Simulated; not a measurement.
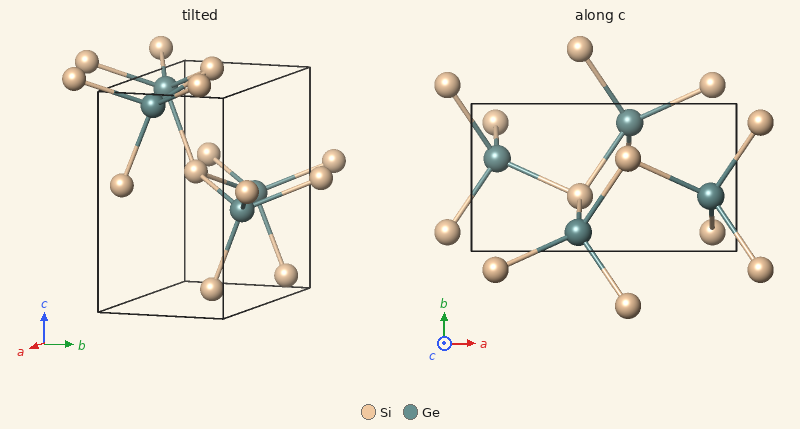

A ball-and-stick rendering, viewed slightly off an axis and along the c axis. Thin lines show the conventional unit cell, with boundary atoms drawn in all their periodic places. Some neighbours outside the box are added. Cell: a = 6.82 Å, b = 3.79 Å, c = 6.29 Å, α = 90.00°, β = 90.00°, γ = 90.00°.

Origin of the cell: a structure type filled with these elements by a generator (whether the compound takes this form wasn't checked). Earlier steps of the study may have refined or changed the cell and positions. It went into a calculation with the program.

What structure is drawn here?

Its composition is SiGe. It takes space group Pna2_1 (No. 33) on a primitive orthorhombic lattice. Counting shared atoms by their share gives 4 Si, 4 Ge, or 8 atoms. About every Si there are four Ge at about 2.4 to 2.5 Å. Around each Ge lie four Si at about 2.4 to 2.5 Å. The bonds build a three-dimensional framework.

Computational set-up: DFT PBE, scalar-relativistic, plane waves, PAW, 420 eV cutoff, a 6×10×6 mesh of k-points, Gaussian smearing of 0.1 eV, no spin polarisation.

Classify it as metallic or gapped, with the value.

A metal: bands cross the Fermi level.

Give the Bader charge of each element.

Si +0.17 e; Ge -0.17 e.

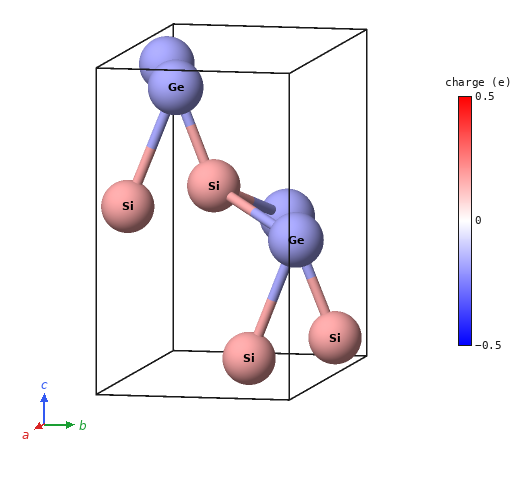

The atoms coloured by those charges. The run's cell of 8 atoms is drawn.

Do the forces and the stress vanish for this geometry?

Yes. All forces vanish to within 0.01 eV/Å. The pressure is 0.0 GPa, close to zero.

Timing: the PBE single point behind this (8 atoms in its input) took 6.4 min of wall time on one thread of Arm Neoverse V2, with a peak memory of 1.2 GiB. Command: `dft run input.yaml --threads 1 --pin off --max-ram 2560MiB --backend cpu --events-out ev --progress --plain --runs-dir out`. The host was shared with other jobs. The program was a development build.
